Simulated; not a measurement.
# Geometry relaxation of Zn

Zn (1 atom in the cell), computed with DFT, PBE, all-electron LAPW, Dirac equation with spin-orbit coupling.

It belongs to a series of runs on one base structure; here: bcc relaxed, LAPW.

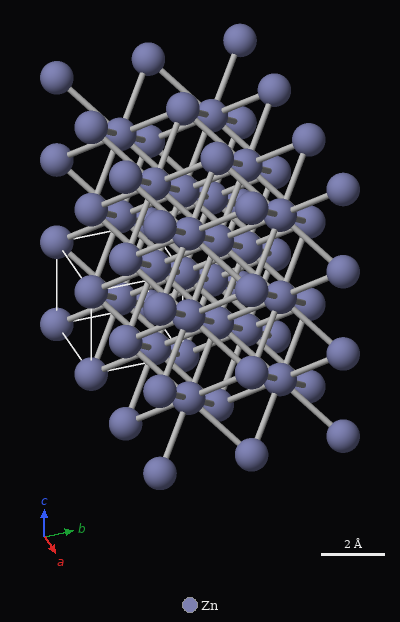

Figure 1. The structure as given in the input (ball-and-stick view of the cell 2 times as large as that of the calculation, set on its symmetry axes, repeated 3 × 2 × 3, seen at an oblique angle).

Summary:

| quantity | value |
| --- | --- |
| outcome | converged |
| space group (tolerance 0.01 Å) | Im-3m (229) |
| electrons in bands | 20 |
| free energy | −48874.7254 eV |
| Fermi energy | 13.792 eV |
| net moment of the cell | 0.00 μB |
| integrated absolute moment | 0.00 μB |
| pressure | 0.01 GPa |
| final volume | 15.36 Å³ |
| largest force (length of the vector) at the end | under 0.001 eV/Å |
| final cell | a = 2.712 Å, b = 2.712 Å, c = 2.712 Å, α = 109.47°, β = 109.47°, γ = 109.47° |
| hardware | 2 threads of Arm Neoverse V2, 24 GiB of memory available, shared host |
| wall time | 91 s (CPU time 3 min) |
| peak memory | 0.62 GiB |

The input:
```yaml
crystal:
  lattice:
    - [-1.5658097131, 1.5658097131, 1.5658097131]
    - [1.5658097131, -1.5658097131, 1.5658097131]
    - [1.5658097131, 1.5658097131, -1.5658097131]
  atoms:
    - { symbol: Zn, position: [0.0, 0.0, 0.0] }
kpoints:
  mp_grid: { grid: [18, 18, 18] }
scf:
  occupations: { method: fermi_dirac, width: 0.05 }
hamiltonian:
  xc: pbe
  pseudopotentials: { kind: all_electron, lapw: { basis_error: 0.0005 } }
output:
  forces: true
  stress: true
  eigenvalues: true
  populations: true
relax:
  f_tol: 0.005
  max_steps: 25
  cell: {}
magnetization:
  noncollinear: true
  spin_orbit: true
```

Run as:
```bash
dft run input.yaml --threads 2 --pin off --max-ram 5120MiB --backend cpu --events-out ev --progress --plain --runs-dir out
```

Output:
```
The last accepted step is kept in [file] (removed where the run ends without a failure and the disk answers)
Zn: projections on atomic orbitals take those of the free atom 1s2 2s2 2p6 3s2 3p6 3d10 4s2, of charge +0.00 (hamiltonian.pseudopotentials.projection_atoms)
LAPW: plane waves up to 8.800 Å⁻¹, error target 5.0e-4 eV per atom; Dirac's equation on spinors; Zn in spheres of 1.315 Å, 20 of its electrons in bands (how accurate: hamiltonian.pseudopotentials.lapw.basis_error, Limitations)
Engine: dft, aarch64-unknown-linux-gnu
Pseudopotentials: kind: all_electron
Pseudopotential: Zn, LAPW, valence charge 20, lapw/all_electron/dirac/gaussian/Zn, Dirac's equation, gaussian nucleus
Functional definition: PBE
  parameter kappa = 0.804
  parameter beta = 0.06672455060314922
  exchange = pbe_x(kappa = kappa, mu = beta*pi^2/3)
  correlation = pbe_c(beta = beta)
non-collinear run that drives no moment, with spin-orbit: no starting moment large enough to seed its density (crystal.atoms[].spin), no starting occupations that ask for one, no magnetisation constraint and no magnetic field, so the semilocal B_xc is pinned to zero
Crystal: 1 atoms, lattice volume = 15.356 Å³
Basis set: ecut = 295.0414439816524 eV, 177 PW (Γ), exchange–correlation at level 2
Bands: 28, of which v1, the nominal top of the filled ones, is band 20 counted from 1 (19 counted from 0)
Symmetry: 48 space group operations + 48 with time reversal
Magnetic group: BNS 229.141 (UNI 1643), of the structure as read, at distance tolerance 2.5e-5 Å
k-points: 195 of 5832
Non-local potential: Zn, projectors of the file, none
Initial density: superposition of atomic densities (chi_scale 0.1, normalization cell)
Initial wavefunctions: plane waves of lowest kinetic energy (no species holds an atomic orbital)
Functional: x = pbe(κ = 0.804, μ = 0.2195149727645171), c = pbe(β = 0.06672455060314922)
iter 1 solved again at ethr=1.93e-4 eV; its pass at ethr=1.00e-1 eV (dr2=3.87e-2 eV) is discarded
SCF iter   1: F=—  HF=-48874.825202 eV  |F-HF|=—  |Δ(HF+E_count)|=         —  Δρ=1.95e-2  dr2=3.88e-2  dr2_m=0.00e0 (ungated)  ethr=1.93e-4  |M|=0.00e0 ∫|m|=0.00e0 μB  β_m=0.30  ⟨swp⟩=3.1  Hψ=36710  notcnv=0
preconditioner: auto → Kerker (q_TF=auto, 2.851 Å⁻¹)  [metal: Δε(μ)=0.067 eV  Ē_g=16.523 eV  σ=0.050 eV  W_gap=0.31  n_scr=12 (ndim 8)  ℏωp=32.8 eV  f_vac=0.000  D(μ)=0.30/eV (n_scr^D=0)]
spin=Noncollinear: Kerker preconditioning applied to the charge; magnetization (m_x, m_y, m_z) channels mix plain (no charge-response kernel on spin).
SCF iter   2: F=—  HF=-48874.736389 eV  |F-HF|=—  |Δ(HF+E_count)|=   8.88e-2  Δρ=1.18e-2  dr2=1.59e-2  dr2_m=0.00e0 (ungated)  ethr=1.93e-4  |M|=0.00e0 ∫|m|=0.00e0 μB  β_m=0.32  ⟨swp⟩=2.0  Hψ=16082  notcnv=0
SCF iter   3: F=—  HF=-48874.729414 eV  |F-HF|=—  |Δ(HF+E_count)|=   6.97e-3  Δρ=9.58e-3  dr2=1.11e-2  dr2_m=0.00e0 (ungated)  ethr=7.95e-5  |M|=0.00e0 ∫|m|=0.00e0 μB  β_m=0.58  ⟨swp⟩=2.0  Hψ=14632  notcnv=0
SCF iter   4: F=—  HF=-48874.724862 eV  |F-HF|=—  |Δ(HF+E_count)|=   4.55e-3  Δρ=3.24e-3  dr2=1.70e-3  dr2_m=0.00e0 (ungated)  ethr=5.55e-5  |M|=0.00e0 ∫|m|=0.00e0 μB  β_m=0.79  ⟨swp⟩=2.0  Hψ=14718  notcnv=0
iter 5 solved again at ethr=2.53e-7 eV; its pass at ethr=8.48e-6 eV (dr2=5.07e-5 eV) is discarded
SCF iter   5: F=—  HF=-48874.725367 eV  |F-HF|=—  |Δ(HF+E_count)|=   5.05e-4  Δρ=5.93e-4  dr2=5.06e-5  dr2_m=0.00e0 (ungated)  ethr=2.53e-7  |M|=0.00e0 ∫|m|=0.00e0 μB  β_m=0.89  ⟨swp⟩=2.0  Hψ=25196  notcnv=0
SCF iter   6: F=—  HF=-48874.725377 eV  |F-HF|=—  |Δ(HF+E_count)|=   9.96e-6  Δρ=1.31e-4  dr2=1.30e-6  dr2_m=0.00e0 (ungated)  ethr=2.53e-7  |M|=0.00e0 ∫|m|=0.00e0 μB  β_m=0.95  ⟨swp⟩=2.0  Hψ=14636  notcnv=0
SCF iter   7: F=—  HF=-48874.725377 eV  |F-HF|=—  |Δ(HF+E_count)|=   1.95e-7  Δρ=2.08e-5  dr2=3.17e-8  dr2_m=0.00e0 (ungated)  ethr=6.52e-9  |M|=0.00e0 ∫|m|=0.00e0 μB  β_m=0.97  ⟨swp⟩=2.1  Hψ=14668  notcnv=0
SCF iter   8: F=-48874.725377 eV  HF=-48874.725377 eV  |F-HF|=7.28e-11  |Δ(HF+E_count)|=   2.90e-9  Δρ=1.65e-6  dr2=1.80e-10  dr2_m=0.00e0 (ungated)  ethr=1.58e-10  |M|=0.00e0 ∫|m|=0.00e0 μB  ⟨swp⟩=2.9  Hψ=15038  notcnv=0
SCF 1 converged in 8 iterations: F = -48874.725377 eV  dr2 = 1.80e-10
relax step   1: F+E_penalty+E_count = -48874.72537679 eV  Δ(F+E_penalty+E_count) = +0.000e0 eV  max|allowed force component| = 0.000e0 eV/Å  Δτ_max = 0.0000 Å  P = +0.012 GPa  Ω = 15.356 Å³  (8 SCF iters, accepted)
Initial density: handed on by an earlier stage of this run
Initial wavefunctions: those handed on with the density
iter 1 solved again at ethr=1.00e-12 eV; its pass at ethr=1.00e-1 eV (dr2=1.19e-10 eV) is discarded
SCF iter   1: F=—  HF=-48874.725377 eV  |F-HF|=—  |Δ(HF+E_count)|=         —  Δρ=1.35e-6  dr2=1.21e-10  dr2_m=0.00e0 (ungated)  ethr=2.85e-12 (applied; sched 1.00e-12)  |M|=0.00e0 ∫|m|=0.00e0 μB  β_m=0.30  ⟨swp⟩=6.6  Hψ=29626  notcnv=2  reapply=1
preconditioner: auto → Kerker (q_TF=auto, 2.851 Å⁻¹)  [metal: Δε(μ)=0.055 eV  Ē_g=17.176 eV  σ=0.050 eV  W_gap=0.26  n_scr=12 (ndim 8)  ℏωp=32.8 eV  f_vac=0.000  D(μ)=0.27/eV (n_scr^D=0)]
spin=Noncollinear: Kerker preconditioning applied to the charge; magnetization (m_x, m_y, m_z) channels mix plain (no charge-response kernel on spin).
SCF iter   2: F=-48874.725377 eV  HF=-48874.725377 eV  |F-HF|=1.31e-10  |Δ(HF+E_count)|=  4.37e-11  Δρ=1.07e-6  dr2=7.45e-11  dr2_m=0.00e0 (ungated)  ethr=2.05e-12 (applied; sched 1.00e-12)  |M|=0.00e0 ∫|m|=0.00e0 μB  ⟨swp⟩=2.0  Hψ=14636  notcnv=0
SCF 2 converged in 2 iterations: F = -48874.725377 eV  dr2 = 7.45e-11
relax step   2: F+E_penalty+E_count = -48874.72537679 eV  Δ(F+E_penalty+E_count) = -1.528e-10 eV  max|allowed force component| = 0.000e0 eV/Å  Δτ_max = 0.0000 Å  P = +0.012 GPa  Ω = 15.356 Å³  stress off target by 1.19e-2 GPa  SCF on the basis re-selected at this cell (its energy is not comparable with the rows above)  (2 SCF iters)
```

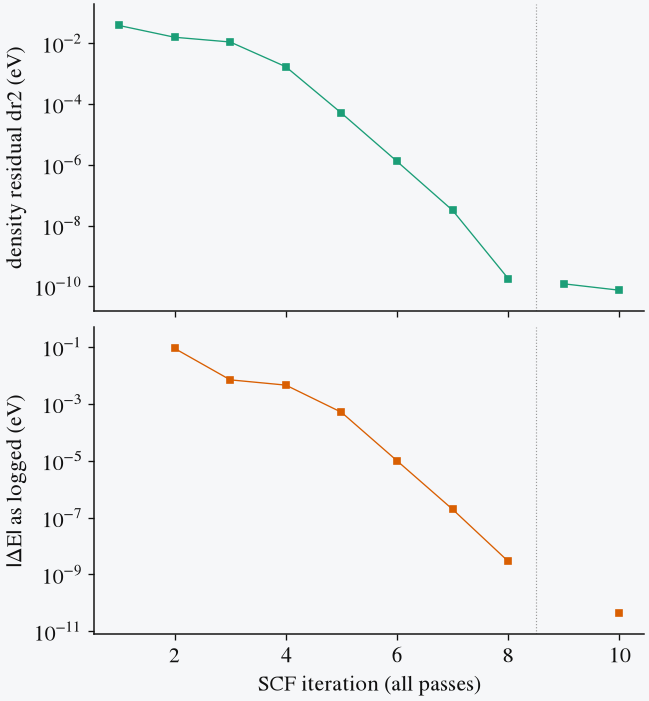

Figure 2. Convergence of the self-consistent field: density residual dr2 and size of the energy change against the SCF iteration. The dotted lines part the SCF passes of the relaxation: geometry steps, rejected trials and re-solves on a re-selected basis. The passes take 8 and 2 iterations.

```
basis re-selected at this cell: Δ(F+E_penalty+E_count) = -1.528e-10 eV, ΔP = -0.000 GPa vs the last step (what re-selecting the basis moved, after the strain that the cell walked since its last selection, with what the two solves' SCF thresholds leave and, on support functions, any second-order correction that the steps lacked; it is no measure of the basis error at this ecutwfc). This SCF's stress stands 1.19e-2 GPa from its target on what of the cell is left free (relax.cell.stress_tol is 5.00e-2 GPa) and its largest allowed force component is 0.00e0 eV/Å (relax.f_tol is 5.00e-3 eV/Å): within both
SCF converged after 2 iterations
Magnetization: |M| = 0.0000 μB,  M = (+0.0000, +0.0000, +0.0000) μB
Absolute magnetization: 0.0000 μB (∫|m|)
  site 0: m = (+0.0000, +0.0000, +0.0000) μB, |m| = 0.0000 μB  (R = 1.32 Å)
Free energy (F): -48874.725377 eV
Harris-Foulkes:  -48874.725377 eV  (|F-HF|=1.31e-10)
Internal energy: -48874.723073 eV  (E = F + TS)
E sigma→0 (E₀):  -48874.724225 eV
Entropy (-TS):   -0.002304 eV (-2.304 meV/atom)
Fermi energy:    13.791819 eV
--- Per-component energies (eV) ---
  E_band       = -545.527520
  E_kinetic    = 49781.193954
  E_xc         = -1950.286999
  E_electrostatic = -96705.630028  (all electrons and nuclei)
  E_smearing   = -0.002304  (= −TS)
  E_closure    = 0.000000  (closes the sum)
  E_atoms      = -48873.701719  (free atoms, spherical and without spin; not in F)
  Σ components = -48874.725377   (vs F -48874.725377, Δ=0.00e0)
  Basis errors (estimates in eV, not in F): energy 1.3e-4 per atom: plane waves 1.3e-4 (6.8e-5 summed), levels above the bands 2.2e-77, relativity 6.0e-9, radial functions 1.6e-6, core shells 7.0e-13; eigenvalues (radial functions only) 2.3e-5; not estimated: angular momenta, meshes, grids; target (lapw.basis_error) 5.0e-4; muffin-tin radii Zn 1.315 Å
--- Forces (eV/Å), atoms counted from 1 ---
  atom   1  Zn    -0.00000000     0.00000000     0.00000000
  max |Σ_I F_I| component: 2.19e-28 eV/Å
--- Stress (GPa, compression-positive) ---
        0.011891      -0.000000      -0.000000
       -0.000000       0.011891      -0.000000
       -0.000000      -0.000000       0.011891
  P = ⅓ Tr σ = 0.0119 GPa (0.119 kbar)
--- Band table (eV; the first three rows and the last of 195) ---
  k-point 0: bands = ["-112.7651", "-112.7651", "-68.9926", "-68.9926", "-65.9238", "-65.9238", "-65.9238", "-65.9238", "3.4108", "3.4108", "5.9380", "5.9380", "5.9380", "5.9380", "6.1975", "6.1975", "6.6109", "6.6109", "6.6109", "6.6109", "32.5086", "32.5086", "33.0063", "33.0063", "33.0063", "33.0063", "34.2339", "34.2339"]
  k-point 1: bands = ["-112.7650", "-112.7650", "-68.9929", "-68.9929", "-65.9243", "-65.9243", "-65.9239", "-65.9239", "3.5087", "3.5087", "5.9358", "5.9358", "5.9485", "5.9485", "6.2038", "6.2038", "6.6022", "6.6022", "6.6127", "6.6127", "31.3012", "31.3012", "32.0321", "32.0321", "32.4299", "32.4299", "33.3900", "33.3900"]
  k-point 2: bands = ["-112.7649", "-112.7649", "-68.9937", "-68.9937", "-65.9258", "-65.9258", "-65.9242", "-65.9242", "3.7982", "3.7982", "5.9274", "5.9274", "5.9730", "5.9730", "6.2318", "6.2318", "6.5798", "6.5798", "6.6184", "6.6184", "28.5843", "28.5843", "30.6818", "30.6818", "31.2840", "31.2840", "32.4395", "32.4395"]
  k-point 194: bands = ["-112.7612", "-112.7612", "-69.0079", "-69.0079", "-65.9421", "-65.9421", "-65.9421", "-65.9421", "5.4764", "5.4764", "5.4764", "5.4764", "6.7649", "6.7649", "6.7649", "6.7649", "6.9695", "6.9695", "17.8120", "17.8120", "18.0455", "18.0455", "18.0455", "18.0455", "21.3122", "21.3122", "22.3267", "22.3267"]
--- Relaxed structure (1 steps of the walk, 1 accepted, 1 SCFs on fresh bases) ---
  F+E_penalty+E_count = -48874.72537679 eV   max|allowed force component| = 0.000e0 eV/Å   (the final SCF, on the basis selected at the relaxed cell)
  cell:  # Å, volume = 15.3560 Å³
    - [-1.5658097131, 1.5658097131, 1.5658097131]
    - [1.5658097131, -1.5658097131, 1.5658097131]
    - [1.5658097131, 1.5658097131, -1.5658097131]
  atoms:
    - { symbol: Zn, position: [0.0, 0.0, 0.0] }
--- Löwdin populations: 1 site ---
  site symbol       q [e]
     0     Zn     29.4744
  spilling = 0.017522 (of n_electrons = 30.000000)
```

File populations.tsv:
```
# site	symbol	l	j	q
# orbitals = lowdin
# n_electrons = 30.000000
# spilling = 0.017522
# projection_atom_Zn: 1s2 2s2 2p6 3s2 3p6 3d10 4s2
0	Zn	0_1S	0.5	1.999999
0	Zn	0_2S	0.5	1.999941
0	Zn	0_3S	0.5	1.998448
0	Zn	0_4S	0.5	1.501912
0	Zn	1_2P	0.5	1.999737
0	Zn	1_2P	1.5	3.999963
0	Zn	1_3P	0.5	1.999475
0	Zn	1_3P	1.5	3.999777
0	Zn	2_3D	1.5	3.991387
0	Zn	2_3D	2.5	5.983714
```

Trajectory as extended XYZ (Å, eV, eV/Å), 2 frames, from step=1 to step=2:
```
1
Lattice="-1.5658 1.5658 1.5658 1.5658 -1.5658 1.5658 1.5658 1.5658 -1.5658" Properties=species:S:1:pos:R:3:forces:R:3 step=1 energy=-48874.72538 pressure_GPa=0.01
Zn    0.0000    0.0000    0.0000    0.0000   0.0000   0.0000
1
Lattice="-1.5658 1.5658 1.5658 1.5658 -1.5658 1.5658 1.5658 1.5658 -1.5658" Properties=species:S:1:pos:R:3:forces:R:3 step=2 energy=-48874.72538 pressure_GPa=0.01
Zn    0.0000    0.0000    0.0000    0.0000   0.0000   0.0000
```
